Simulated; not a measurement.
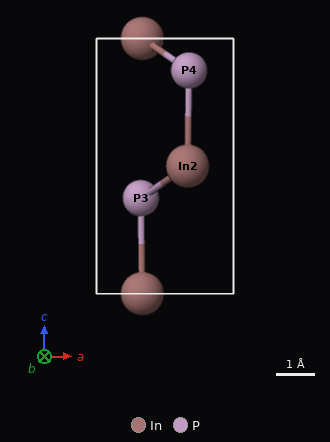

Fig. 1: The structure (ball-and-stick view of the cell of the calculation, along the b axis; atoms are numbered from 1 in the order of the input). Near neighbours in the crystal (not all of them lie inside the picture): In has 4 P at 2.55 to 2.57 Å; P has 4 In at 2.55 to 2.57 Å.

Run report: InP, band-structure calculation

- system: InP (P2₁, 4 atoms in the cell)
- method: DFT, r2SCAN, plane waves, PAW, no spin polarisation

The structure was built on a prototype by a generator. The geometry comes from this level: r2SCAN (a point of a series of strains). It belongs to a series of runs on one base structure; here: shear_xy strain +4.0%. Figures and captions count atoms from 1; the log counts them from 0 in places.

### The program's output
```
scf.n_extra_bands = 5 over 18 filled bands (N_el = 36.0): the run solves 23 bands
Engine: dft, aarch64-unknown-linux-gnu
Pseudopotentials: kind: paw
Pseudopotential: In, paw, valence charge 13, recommended cutoff 500 eV (meta_gga), In.paw
Pseudopotential: P, paw, valence charge 5, recommended cutoff 500 eV (meta_gga), P.paw
Functional definition: r2SCAN
  parameter k0 = 0.174
  parameter k1 = 0.065
  parameter a1 = 4.9479
  exchange = r2scan_x(k0 = k0, k1 = k1, a1 = a1)
  correlation = r2scan_c
Crystal: 4 atoms, lattice volume = 103.050 Å³
Basis set: ecut = 500 eV, 2641 PW (Γ), exchange–correlation on 128×120×200 points (64 copies of the dense FFT grid, shifted against one another)
Bands: 23, of which v1, the nominal top of the filled ones, is band 18 counted from 1 (17 counted from 0)
Symmetry: 2 space group operations
Space group: P21 (ITA 4), of the structure as read, at distance tolerance 4.7e-5 Å
k-points: 222 of 576 (time reversal used)
Non-local potential: In, projectors of the file, l = 0: 2, l = 1: 2, l = 2: 2, l = 3: 2
Non-local potential: P, projectors of the file, l = 0: 2, l = 1: 2, l = 2: 2
PAW form: soft (Blöchl's): semilocal exchange-correlation on the pseudo side does not see the compensation charge
PAW frozen core: In, regenerated for the run's functional (the file was generated under x = pbe(κ = 0.804, μ = 0.2195149727645171), c = pbe(β = 0.06672455060314922))
PAW frozen core: P, regenerated for the run's functional (the file was generated under x = pbe(κ = 0.804, μ = 0.2195149727645171), c = pbe(β = 0.06672455060314922))
PAW one-centre angular grid: In, 590 points (default); XC on 289 of its mesh's 2783 points in the sphere
PAW one-centre angular grid: P, 302 points (default); XC on 160 Gauss nodes
Initial density: superposition of atomic densities (neutral atoms: chi_scale 0, normalization atom), corrected by the library's trained network
Initial wavefunctions: pseudopotential atomic-orbital guess
Functional: x = r2scan, c = r2scan; τ floored in thin density (d = 2e-4 eV/Å³)
SCF iter   1: F=—  HF=-12743.428708 eV  |F-HF|=—  |Δ(HF+E_count)|=         —  Δρ=6.76e-3  dr2=3.55e-2  dr2_τ=2.07e-2  ethr=1.77e-3  ⟨swp⟩=5.3  Hψ=22887  notcnv=0  defer=656
preconditioner: auto → Resta (q_TF=auto, 2.290 Å⁻¹)  ε∞=3.3  [insulator: Δε(μ)=0.914 eV  Ē_g=14.356 eV  n_scr=22 (ndim 8)  ℏωp=21.9 eV  f_vac=0.034  ε∞_Penn≈3.3]
SCF iter   2: F=—  HF=-12743.441459 eV  |F-HF|=—  |Δ(HF+E_count)|=   1.28e-2  Δρ=2.48e-3  dr2=3.88e-3  dr2_τ=2.05e-4  ethr=9.85e-5  ⟨swp⟩=2.7  Hψ=11515  notcnv=0  defer=664
SCF iter   3: F=—  HF=-12743.441773 eV  |F-HF|=—  |Δ(HF+E_count)|=   3.14e-4  Δρ=9.06e-4  dr2=6.49e-4  dr2_τ=1.51e-5  ethr=1.08e-5  ⟨swp⟩=2.6  Hψ=7603  notcnv=0  defer=666
SCF iter   4: F=—  HF=-12743.441924 eV  |F-HF|=—  |Δ(HF+E_count)|=   1.51e-4  Δρ=1.10e-4  dr2=1.72e-5  dr2_τ=4.67e-7  ethr=1.80e-6  ⟨swp⟩=2.6  Hψ=7542  notcnv=0  defer=665
SCF iter   5: F=—  HF=-12743.441926 eV  |F-HF|=—  |Δ(HF+E_count)|=   2.51e-6  Δρ=2.74e-5  dr2=6.18e-7  dr2_τ=1.55e-8  ethr=4.78e-8  ⟨swp⟩=2.0  Hψ=8885  notcnv=0  defer=658
SCF iter   6: F=-12743.441926 eV  HF=-12743.441926 eV  |F-HF|=2.15e-9  |Δ(HF+E_count)|=   5.08e-8  Δρ=5.82e-6  dr2=4.69e-8  dr2_τ=3.19e-9  ethr=2.78e-10  ⟨swp⟩=17.8  Hψ=49346  notcnv=0
SCF 1 converged in 6 iterations: F = -12743.441926 eV  dr2 = 4.69e-8
  Residual-converged pass: ⟨swp⟩=1.0  Hψ=6004  notcnv=0  max |occ|·‖R‖ = 7.0e-9 eV (tolerance 1.0e-8 eV)  dr2=4.69e-8  dr2_τ=3.19e-9  dr2_onsite=2.51e-9  max |Δocc| = 0.0e0
  greatest PAW one-centre occupation: 0.981 electrons in one spin orbital (limit 2), on the In atom at site 1 (counted from 0), in its partial waves of l = 2
```

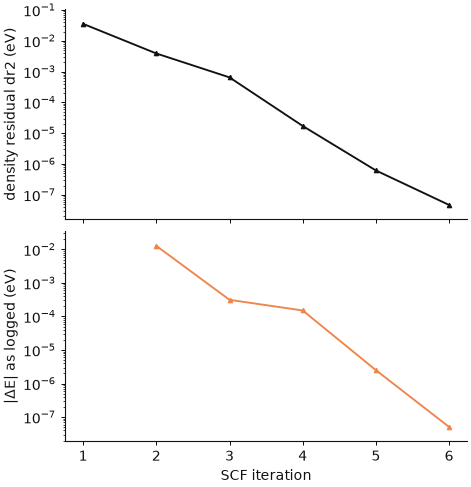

Fig. 2: Convergence of the self-consistent field: density residual dr2 and size of the energy change against the SCF iteration. The residual falls at every step.

```
NSCF: frozen V_eff on 6 k-points
SCF converged after 6 iterations
Free energy (F): -12743.441926 eV
Harris-Foulkes:  -12743.441926 eV  (|F-HF|=2.15e-9)
Internal energy: -12743.441926 eV  (E = F + TS)
E sigma→0 (E₀):  -12743.441926 eV
Fermi energy:    6.676190 eV
--- Per-component energies (eV) ---
  E_band       = -131.970865
  E_kinetic    = 625.358685
  E_local      = -2831.993775  (includes V_loc(G=0)·N_el)
  E_nonlocal   = 803.073638
  E_hartree    = 1118.941496
  E_xc         = -517.483841
  E_vxc        = -341.735586  (∫ρ·V_xc dr)
  E_paw        = -9522.846018  (= ΣΔE_a)
  E_vpaw       = -644.955610  (= ΣTr[D̂ρ^β])
  E_aug_tail   = 0.000016  (compensation charges beyond the density's cutoff)
  E_vtau       = 20.404669  (kinetic-family band-sum trace: ∫τ·v_τ [+ j·A + Jᵃ·Aᵃ] dr)
  E_ewald      = -2420.241534
  E_core_change = 1.749407  (= ΣΔE_core)
  E_smearing   = -0.000000  (= −TS)
  E_closure    = 0.000000  (closes the sum)
  Σ components = -12743.441926   (vs F -12743.441926, Δ=0.00e0)
--- Forces (eV/Å), atoms counted from 1 ---
  atom   1  In    -0.00148577    -0.00086092    -0.00157982
  atom   2  In     0.00148577     0.00086092    -0.00157982
  atom   3  P     -0.00065611    -0.00064881     0.00156839
  atom   4  P      0.00065611     0.00064881     0.00156839
  max |Σ_I F_I| component: 2.29e-5 eV/Å
--- Stress (GPa, compression-positive) ---
       -0.093651      -1.350952       0.000000
       -1.350953       0.028010       0.000000
        0.000000       0.000000      -0.038033
  P = ⅓ Tr σ = -0.0346 GPa (-0.346 kbar)
--- Band table (eV; the first three rows and the last of 222) ---
  k-point 0: bands = ["-8.2615", "-8.1405", "-8.1355", "-8.1295", "-8.1122", "-8.1062", "-8.0029", "-7.9972", "-7.9702", "-7.9654", "-5.3165", "-3.5891", "0.7618", "5.3846", "5.6793", "6.4594", "6.4621", "6.6762", "7.6498", "8.0913", "10.7234", "11.0309", "11.1519"]
  k-point 1: bands = ["-8.2444", "-8.1589", "-8.1329", "-8.1268", "-8.1165", "-8.1103", "-7.9975", "-7.9918", "-7.9744", "-7.9694", "-5.1369", "-3.9656", "1.4609", "4.9734", "5.5199", "5.8077", "6.2717", "6.5061", "8.2576", "8.6838", "10.9010", "11.0295", "11.1691"]
  k-point 2: bands = ["-8.2024", "-8.2024", "-8.1254", "-8.1254", "-8.1192", "-8.1192", "-7.9853", "-7.9853", "-7.9799", "-7.9799", "-4.6347", "-4.6347", "3.0600", "3.0600", "5.8673", "5.8673", "6.1350", "6.1350", "8.6863", "8.6863", "11.3809", "11.3809", "11.5773"]
  k-point 221: bands = ["-8.2957", "-8.2957", "-8.0827", "-8.0827", "-8.0689", "-8.0689", "-8.0025", "-8.0025", "-7.9599", "-7.9599", "-3.2311", "-3.2311", "0.8898", "0.8898", "4.6155", "4.6155", "4.7388", "4.7388", "8.4988", "8.4988", "10.1405", "10.1405", "13.4218"]
```

### File bands.tsv
```
# k_distance	band_0	band_1	band_2	band_3	band_4	band_5	band_6	band_7	band_8	band_9	band_10	band_11	band_12	band_13	band_14	band_15	band_16	band_17	band_18	band_19	band_20	band_21	band_22
# fermi_ev = 6.676190
# lock_threshold_ev = 1e-6
# [0, 0, 0] at k_distance = 0.000000
# [0.5, 0, 0] at k_distance = 0.855193
# [0.3333333333, 0.3333333333, 0] at k_distance = 1.366343
# [0, 0, 0.5] at k_distance = 2.455285
# [0.5, 0, 0.5] at k_distance = 3.310479
# [0.3333333333, 0.3333333333, 0.5] at k_distance = 3.821628
# levels_relative_to = fermi_ev
# free_energy_ev = -12743.441926
# largest_residual_norms_ev = 4.190e-4 4.341e-4 4.571e-4 4.984e-4 4.281e-4 4.655e-4 3.743e-4 4.245e-4 3.704e-4 3.822e-4 1.748e-3 1.137e-3 2.537e-3 2.846e-3 2.774e-3 3.178e-3 2.714e-3 2.829e-3 2.001e-3 2.068e-3 1.982e-3 2.196e-3 2.029e-3
0.000000	-14.937714	-14.816716	-14.811733	-14.805725	-14.788435	-14.782344	-14.679111	-14.673355	-14.646424	-14.641615	-11.992657	-10.265266	-5.914370	-1.291565	-0.996920	-0.216772	-0.214093	0.000000	0.973645	1.415118	4.047245	4.354683	4.475666
0.855193	-14.993467	-14.932668	-14.781372	-14.771626	-14.727846	-14.717008	-14.690771	-14.670540	-14.655800	-14.631090	-10.374363	-9.669854	-5.988054	-5.117699	-3.637140	-2.271924	-2.127820	-0.944202	2.283450	3.023141	3.972057	5.185226	5.746682
1.366343	-14.966569	-14.962662	-14.784144	-14.742286	-14.737377	-14.732855	-14.679562	-14.670467	-14.663019	-14.640167	-9.783769	-9.762283	-5.404223	-5.386632	-4.030402	-2.676447	-2.670698	-2.437212	2.721637	4.491147	4.506800	6.399717	6.483668
2.455285	-14.878571	-14.878571	-14.801626	-14.801626	-14.795368	-14.795368	-14.661476	-14.661476	-14.656058	-14.656058	-11.310905	-11.310905	-3.616189	-3.616189	-0.808849	-0.808849	-0.541171	-0.541171	2.010126	2.010126	4.704738	4.704738	4.901068
3.310479	-14.963714	-14.963714	-14.757560	-14.757560	-14.746837	-14.746837	-14.669588	-14.669588	-14.646672	-14.646672	-10.032918	-10.032918	-5.931168	-5.931168	-1.938830	-1.938830	-1.692470	-1.692470	2.030225	2.030225	3.602090	3.602090	7.028127
3.821628	-14.961800	-14.961800	-14.753294	-14.753294	-14.746969	-14.746969	-14.669760	-14.669760	-14.656350	-14.656350	-9.739783	-9.739783	-5.821378	-5.821378	-3.371733	-3.371733	-1.583079	-1.583079	2.751496	2.751496	4.837231	4.837231	5.840148
```

### File rho_z.tsv
```
# z_ang	rho[e/angstrom^3]
# format = dft-planar-average/11
# lattice	4.170258590	0.083405172	0.000000000
# lattice	-2.012898298	3.569847294	0.000000000
# lattice	0.000000000	0.000000000	6.844879677
# sites	4
# site	49	0.053891541	2.406794405	0.001865497
# site	49	2.103468752	1.246458060	3.424305336
# site	15	0.007065367	2.409394905	2.564964381
# site	15	2.150294926	1.243857561	5.987404220
0.000000	8.835256e-1
0.136898	8.061228e-1
0.273795	6.557810e-1
0.410693	4.796936e-1
0.547590	3.215901e-1
0.684488	2.062236e-1
0.821386	1.368887e-1
0.958283	1.020350e-1
1.095181	8.744414e-2
1.232078	8.458081e-2
1.368976	8.990189e-2
1.505874	1.020633e-1
1.642771	1.206206e-1
1.779669	1.443018e-1
1.916566	1.697842e-1
2.053464	1.930111e-1
2.190361	2.130756e-1
2.327259	2.344550e-1
2.464157	2.642241e-1
2.601054	3.103614e-1
2.737952	3.831554e-1
2.874849	4.902204e-1
3.011747	6.257790e-1
3.148645	7.644242e-1
3.285542	8.643474e-1
3.422440	8.835256e-1
3.559337	8.061228e-1
3.696235	6.557810e-1
3.833133	4.796936e-1
3.970030	3.215901e-1
4.106928	2.062236e-1
4.243825	1.368887e-1
4.380723	1.020350e-1
4.517621	8.744414e-2
4.654518	8.458081e-2
4.791416	8.990189e-2
4.928313	1.020633e-1
5.065211	1.206206e-1
5.202109	1.443018e-1
5.339006	1.697842e-1
5.475904	1.930111e-1
5.612801	2.130756e-1
5.749699	2.344550e-1
5.886597	2.642241e-1
6.023494	3.103614e-1
6.160392	3.831554e-1
6.297289	4.902204e-1
6.434187	6.257790e-1
6.571084	7.644242e-1
6.707982	8.643474e-1
```

### File v_z.tsv
```
# z_ang	v_es[eV]	v_tot[eV]
# format = dft-planar-average/11
# xc	r2scan
# density_cutoff_ev	2000
# datasets	In=:simpson_from_first_knot:soft:shift=0	P=:simpson_from_first_knot:soft:shift=0
# lattice	4.170258590	0.083405172	0.000000000
# lattice	-2.012898298	3.569847294	0.000000000
# lattice	0.000000000	0.000000000	6.844879677
# sites	4
# site	49	0.053891541	2.406794405	0.001865497
# site	49	2.103468752	1.246458060	3.424305336
# site	15	0.007065367	2.409394905	2.564964381
# site	15	2.150294926	1.243857561	5.987404220
0.000000	-5.736654e-1	-1.330651e1
0.136898	1.906859e-1	-1.198030e1
0.273795	1.087484e0	-1.031326e1
0.410693	2.224925e0	-8.192490e0
0.547590	3.613799e0	-5.615953e0
0.684488	5.176526e0	-2.855232e0
0.821386	6.736294e0	-4.510801e-1
0.958283	8.038483e0	1.168765e0
1.095181	8.904303e0	2.126149e0
1.232078	9.403761e0	2.719216e0
1.368976	9.613462e0	2.832443e0
1.505874	9.515362e0	2.432595e0
1.642771	9.078781e0	1.692346e0
1.779669	8.180272e0	2.832622e-1
1.916566	6.707300e0	-1.749636e0
2.053464	4.803547e0	-4.196717e0
2.190361	2.800240e0	-6.754370e0
2.327259	9.998596e-1	-9.141693e0
2.464157	-5.298726e-1	-1.124017e1
2.601054	-1.851434e0	-1.314032e1
2.737952	-2.824232e0	-1.468853e1
2.874849	-3.236492e0	-1.561511e1
3.011747	-3.013650e0	-1.585275e1
3.148645	-2.299067e0	-1.539735e1
3.285542	-1.398819e0	-1.447634e1
3.422440	-5.736654e-1	-1.330651e1
3.559337	1.906859e-1	-1.198030e1
3.696235	1.087484e0	-1.031326e1
3.833133	2.224925e0	-8.192490e0
3.970030	3.613799e0	-5.615953e0
4.106928	5.176526e0	-2.855232e0
4.243825	6.736294e0	-4.510801e-1
4.380723	8.038483e0	1.168765e0
4.517621	8.904303e0	2.126149e0
4.654518	9.403761e0	2.719216e0
4.791416	9.613462e0	2.832443e0
4.928313	9.515362e0	2.432595e0
5.065211	9.078781e0	1.692346e0
5.202109	8.180272e0	2.832622e-1
5.339006	6.707300e0	-1.749636e0
5.475904	4.803547e0	-4.196717e0
5.612801	2.800240e0	-6.754370e0
5.749699	9.998596e-1	-9.141693e0
5.886597	-5.298726e-1	-1.124017e1
6.023494	-1.851434e0	-1.314032e1
6.160392	-2.824232e0	-1.468853e1
6.297289	-3.236492e0	-1.561511e1
6.434187	-3.013650e0	-1.585275e1
6.571084	-2.299067e0	-1.539735e1
6.707982	-1.398819e0	-1.447634e1
```

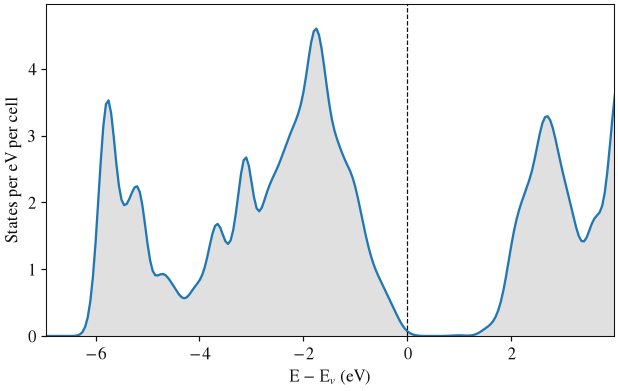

Fig. 3: Density of states (the curve is built from the levels of the k mesh with Gaussians 0.3 eV wide, which also blur the band edges), with energies from the valence-band top. There is a gap of 0.97 eV on the k-point mesh. Small ripples come from the finite k-point mesh.

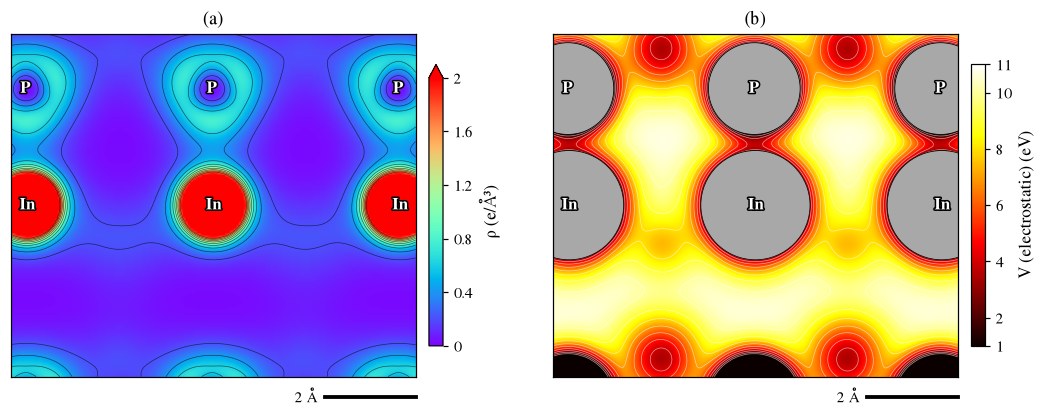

Fig. 4: (a) valence pseudo-density; (b) electrostatic potential (local pseudopotential plus Hartree) felt by an electron on the (001) plane of the conventional cell. Grey discs, where drawn, cover atomic cores. The section cuts through In and P sites. In–P (2.56 Å): ρ is about 0.44 e/Å³ halfway. Away from the nuclei the density in this plane falls to 0.02 e/Å³ at its lowest. Outside the cores the potential energy rises away from the atoms and is highest about 2.3 Å from the nearest atoms; outside the discs it spans about 10 eV, and its zero is arbitrary. In a PAW calculation such maps are meaningful between the atoms, not at the nuclei.

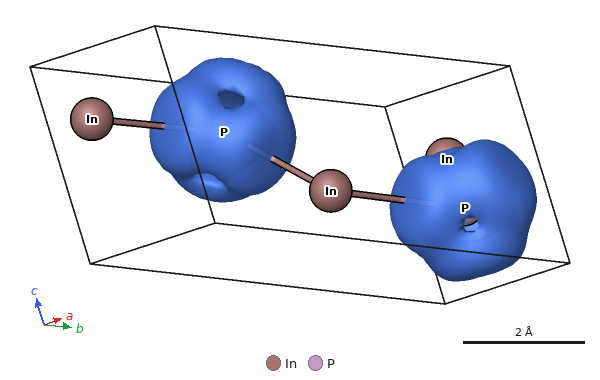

Fig. 5: Isosurface of the electron localisation function at 0.75 (blue), seen at an oblique angle. Only the valence region is drawn (cores and ρ < 0.01 e/Å³ removed). Sticks mark near contacts. The outline is the cell set on symmetry axes. Profiles from the grid: In–P (2.55 Å): the ELF is about 0.55 at the midpoint.

This output came from the following input.

### The input
```yaml
crystal:
  lattice:
    - [4.1702585903, 0.0834051718, 0.0]
    - [-2.0128982975, 3.5698472936, 0.0]
    - [0.0, 0.0, 6.8448796769]
  atoms:
    - { symbol: In, position: [0.3345727457, 0.6663840529, 0.0002725391] }
    - { symbol: In, position: [0.6654272543, 0.3336159471, 0.5002725391] }
    - { symbol: P, position: [0.3238170519, 0.6673638091, 0.3747274609] }
    - { symbol: P, position: [0.6761829481, 0.3326361909, 0.8747274609] }
kpoints:
  mp_grid: { grid: [12, 12, 4] }
  band_path:
    path:
      - [0.0, 0.0, 0.0]
      - [0.5, 0.0, 0.0]
      - [0.3333333333, 0.3333333333, 0.0]
      - [0.0, 0.0, 0.5]
      - [0.5, 0.0, 0.5]
      - [0.3333333333, 0.3333333333, 0.5]
    npoints: 1
hamiltonian:
  xc: r2scan
scf:
  occupations: { method: fixed }
  n_extra_bands: 5
output:
  forces: true
  stress: true
  eigenvalues: true
  write_density: true
  write_potential: true
  elf: true
  volumetric_format: npy
```

Launched with:
```bash
dft run input.yaml --threads 4 --pin off --max-ram 4608MiB --backend cpu --events-out ev --progress --plain --runs-dir out
```

### Summary

```tsv
quantity	value
outcome	converged
space group (tolerance 0.01 Å)	P2₁ (4)
electrons treated	36
free energy	−12743.4419 eV
Fermi energy	6.676 eV
gap on the k-point mesh	0.97 eV
pressure	−0.03 GPa
largest force (length of the vector)	0.002 eV/Å
hardware	4 threads of Arm Neoverse V2, 24 GiB of memory available, shared host
wall time	32 s (CPU time 2.1 min)
peak memory	0.96 GiB
```
